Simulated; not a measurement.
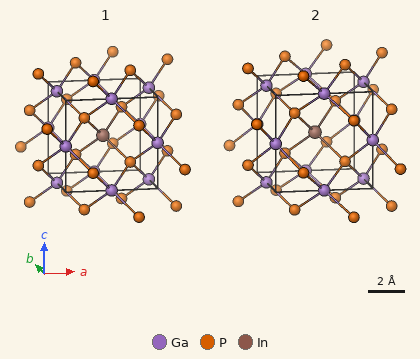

Two geometries of crystalline InGa$_{3}$P$_{4}$ (a generated structure, set up in P-43m), drawn at one scale. One is the start of a relaxation, the other its converged end. Style: ball-and-stick. Shown: the cell of the calculation, slightly off an axis.

Level of theory: DFT, PBE, plane waves, PAW. Settings: plane-wave cutoff 420 eV; k-point mesh 4 × 4 × 4; occupations fermi dirac; smearing width 0.02 eV; no spin polarisation; cell and atoms relaxed; force threshold 0.005 eV/Å.

> Which of the two is the end point?

Structure 2 is the relaxed one. The largest moves relative to the cell, 0.097 Å, are those of P atoms. In and Ga stay in place. The volume changes by +17.7 %, with a = b = c 5.323 → 5.620 Å (+5.6 %). Some distances before and after: In–P 2.305 → 2.531 Å, Ga–P 2.305 → 2.403 Å. Bond angles that change, for instance: P–Ga–P 109.5° → 105.1°, P–Ga–P 109.5° → 111.7°, Ga–P–In 109.5° → 107.3°. The space group stays P-43m (No. 215). Over 5 accepted moves (7 points after the start) the energy falls by 1.652 eV per cell of the calculation. The largest force component goes from 1.3 to under 0.0001 eV/Å. The pressure goes from 18.07 to 0.00 GPa. At 2 points the geometry stayed and the basis and grid were re-selected for the new cell (energy shift of 12.2 meV per cell of the calculation at most each time). The run took 15 s on 4 threads of Arm Neoverse V1 (shared host), peak memory 0.43 GiB.
